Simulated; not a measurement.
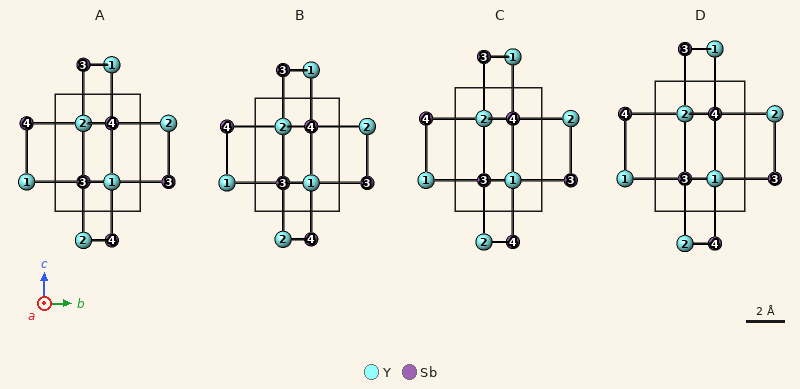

4 geometries from one relaxation of crystalline YSb (built on the h-MgO (five-fold) type), in shuffled order. A ball-and-stick model of the cell of the calculation, seen along the a axis.

Theory: DFT, PBEsol, plane waves, PAW. (plane-wave cutoff 420 eV; k-point mesh 6 × 6 × 4; occupations fermi dirac; smearing width 0.03 eV; no spin polarisation; cell and atoms relaxed; force threshold 0.01 eV/Å; at most 120 steps)

Put them in the order of the run, from the start to the converged end.

D, C, A, B. They are steps 0, 1, 2, 5, at +1.473 eV per cell of the calculation, +0.565 eV per cell of the calculation, +0.100 eV per cell of the calculation relative to the last. The energy falls by 1.473 eV per cell of the calculation in 4 accepted moves (5 points after the start). All forces vanish by symmetry, so only the cell relaxes. Pressure: −7.56 GPa at the start and 0.01 GPa at the end. The SCF was repeated once at an unchanged geometry on a basis and grid sized afresh for the cell, which shifted the energy by 2.7 meV per cell of the calculation at most. No atom moves by more than 0.005 Å relative to the cell. The volume changes by −23.6 %, with a = b 5.564 → 5.214 Å (−6.3 %), c 6.955 → 6.050 Å (−13.0 %). Among the contacts that change: Y1–Sb4 3.477 → 3.025 Å, Y1–Sb3 3.212 → 3.010 Å. The space group stays P6_3/mmc (No. 194).

The PBEsol relaxation behind this (4 atoms in its input) needed 18 s of wall time on 2 threads of Arm Neoverse V1, with a peak memory of 0.49 GiB. Launch command: `dft run input.yaml --threads 2 --pin off --max-ram 2211MiB --backend cpu --events-out ev --progress --plain --runs-dir out`. The host was shared, and the program was a development build.
